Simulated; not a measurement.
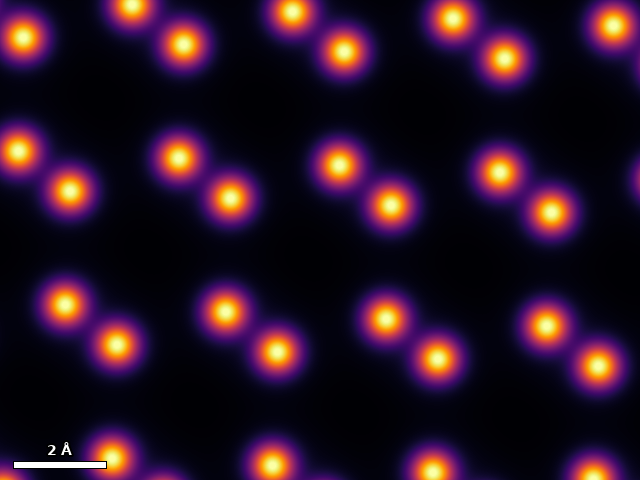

HAADF-like image of Pt (Fd-3m, No. 227). The image is simulated as a sum over atoms of Z^1.6, blurred by a 0.75 Å probe (no channelling). The probe carries 25 % of its weight in a tail 2.5 times as wide. Model: the geometry relaxed with DFT, r2SCAN, plane waves (500 eV) with PAW, scalar-relativistic; the starting structure was generated, so it need not be a known form of this composition.

```
Pt
1.0
     5.73808    0.00000    0.00000
     0.00000    5.73808    0.00000
     0.00000    0.00000    5.73808
Pt
8
Direct
  0.75000 0.75000 0.75000
  0.00000 0.50000 0.00000
  0.75000 0.25000 0.25000
  0.00000 0.00000 0.50000
  0.25000 0.75000 0.25000
  0.50000 0.50000 0.50000
  0.25000 0.25000 0.75000
  0.50000 0.00000 0.00000
```

Q: Which beam direction gives this image, [110], [221] or [211]? (Directions equivalent by symmetry count as one.)

A: [110]. The projected cells are 3.51 × 3.51 Å, 109° for [110]; 0.68 × 2.03 Å, 90° for [221]; 2.03 × 3.31 Å, 90° for [211], and the image repeats as the [110] one does.

A run of the r2SCAN relaxation behind this (2 atoms in its input) needed 89 s of wall time on 2 threads of Arm Neoverse V2, with a peak memory of 0.58 GiB. The host was shared, so the time is rough. The program was a development build.
